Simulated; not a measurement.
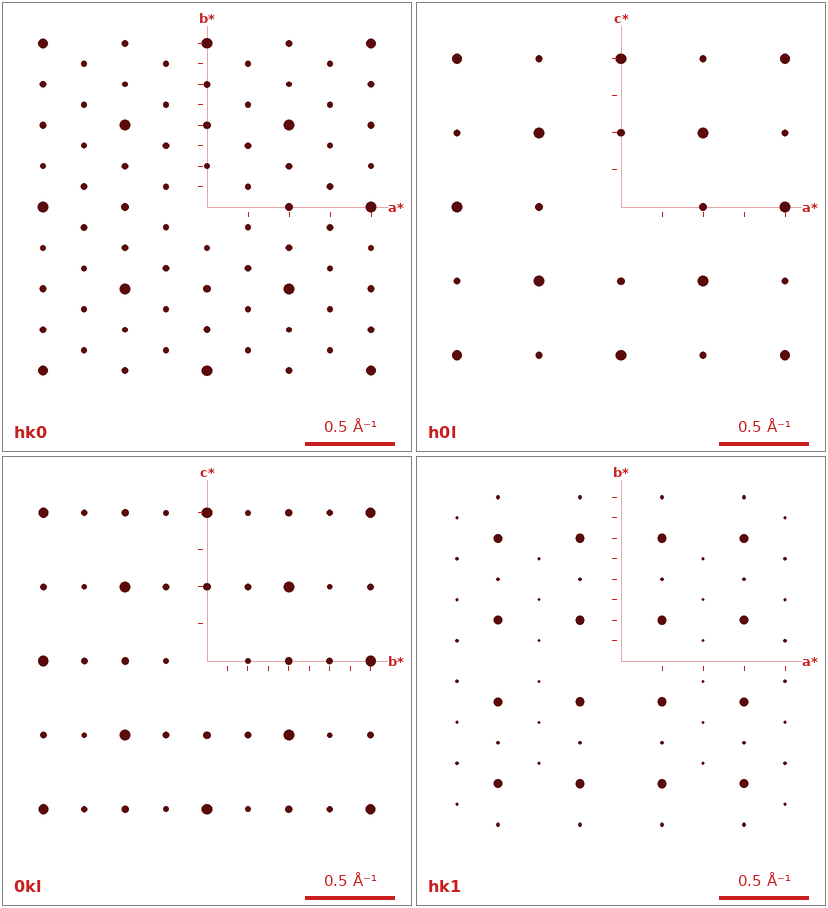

Four undistorted layers of reciprocal space, calculated for a single crystal (neutrons, kinematic |F|², B = 0.5 Å²). Tick marks count the reciprocal lattice steps of the conventional cell along each axis.

**What cell do the layers give?**

a* = 0.233, b* = 0.116, c* = 0.210 Å⁻¹; the cell is orthorhombic with a = 4.30 Å, b = 8.62 Å, c = 4.76 Å.

**Which reflection conditions do the layers show?**

Reflections are present only under these conditions. hkl: h + k + l = 2n; hk0: h + k = 2n; h0l: h = 2n, l = 2n; 0kl: k = 2n, l = 2n; h00: h = 2n; 0k0: k = 2n; 00l: l = 2n. The lattice is body-centred (I). A few very weak reflections are below the display threshold.

**Which space groups fit?**

The intensities have Laue symmetry mmm (the hk0 layer shows 2mm, hk1 shows 2mm). With these conditions the candidates are Iba2 (No. 45), Ibam (No. 72). Diffraction geometry alone does not choose among them; the structure has Ibam. The compound is BeCl2. Structure: the geometry relaxed (final pressure about 20 GPa) with DFT, PAW plane waves, pbe; the starting structure was generated, so it need not be a known form of this composition.

Time and hardware: the run behind this (6 atoms in its input) took 44 s of wall time on 2 threads of Arm Neoverse V2. Command: `dft run input.yaml --threads 2 --pin off --max-ram 3584MiB --backend cpu --events-out ev --progress --plain --runs-dir out`. The host was shared, so the time is rough. The program was a development build.
